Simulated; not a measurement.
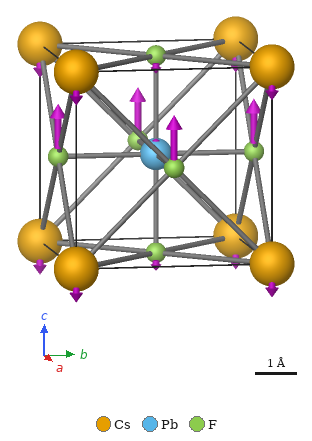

Lattice vibrations of solid CsPbF$_{3}$ (a generated structure) at a fixed volume, space group Pm-3m (No. 221), at the zone centre. The optical levels lie at 27i (×3), 40 (×3), 61 (×3), 164 (×3) cm⁻¹. One mode is drawn. Displacements are drawn as purple arrows; their common scale and sign are arbitrary. Style: ball-and-stick. Shown: the cell of the calculation, slightly off an axis.

Level of theory: DFT PBE+D3(BJ), scalar-relativistic, plane waves, PAW. (plane-wave cutoff 420 eV; k-point mesh 6 × 6 × 6; occupations fixed; no spin polarisation)

Frequencies are those without the non-analytic (LO–TO) term.

Q: To which level does it belong?

A: The level at 27i cm⁻¹. This is the T₁u mode (triply degenerate; one member of the set is drawn), the lowest optical level, infrared-active by symmetry. All motion is along c; the kinetic energy is shared as F 69 %, Cs 29 %, Pb 2 %. The frequency is imaginary, so the structure is unstable against this distortion. Freezing in the drawn pattern lowers the space group from Pm-3m to P4mm (No. 99). Its infrared intensity is 1.3 (D/Å)²/amu for the set.

Timing: the PBE+D3(BJ) phonon run behind this took 82 s on 2 threads of Intel Xeon Platinum 8375C (Ice Lake), with a peak memory of 1.4 GiB. Command: `dft run input.yaml --threads 2 --pin off --max-ram 5120MiB --backend cpu --events-out ev --progress --plain --runs-dir out`. The host was shared, and the program was a development build.
